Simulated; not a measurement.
System: MgTe, space group P6_3/mmc (No. 194) (cell built by us, not taken from a database).

Structure:
```
CELL_PARAMETERS angstrom
4.21023 0.00000 0.00000
-2.10511 3.64616 0.00000
0.00000 0.00000 6.86108
ATOMIC_POSITIONS crystal
Mg 0.00000 0.00000 0.00000
Mg 0.00000 0.00000 0.50000
Te 0.33333 0.66667 0.25000
Te 0.66667 0.33333 0.75000
```

Calculation: Born effective charges by linear response at the zone centre, in units of the proton charge, Cartesian axes of the given cell; DFT, PBE, plane waves, PAW. Level: PBE, no spin polarisation.

periodic directions 3; potentials PAW; wave cutoff 420 eV; k mesh 6×6×4.

Describe the result: the mean Born effective charge of each atom. The cases: Mg 1; Mg 2; Te 1; Te 2.

All are equal in size, 2.62 e, and the charges add up to 0.00 e. The diagonal components of each atom differ by at most 0.06 e. The Born charge xx, in e, is 2.604 for Mg 1, 2.604 for Mg 2, −2.604 for Te 1 and −2.604 for Te 2. The Born charge zz, in e, is 2.662 for Mg 1, 2.662 for Mg 2, −2.662 for Te 1 and −2.662 for Te 2.

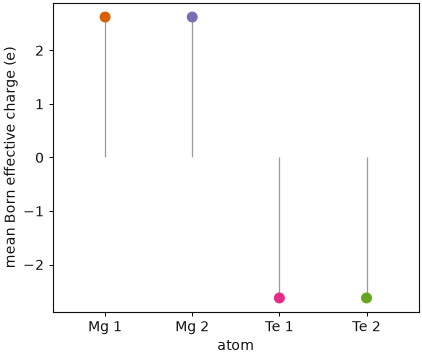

The run behind this (4 atoms in its input) took 2 min of wall time on 2 threads of Arm Neoverse V1, with a peak memory of 0.98 GiB. Command: `dft run input.yaml --threads 2 --pin off --max-ram 2211MiB --backend cpu --events-out ev --progress --plain --runs-dir out`. The host was shared, so the time is rough. The program was a development build.
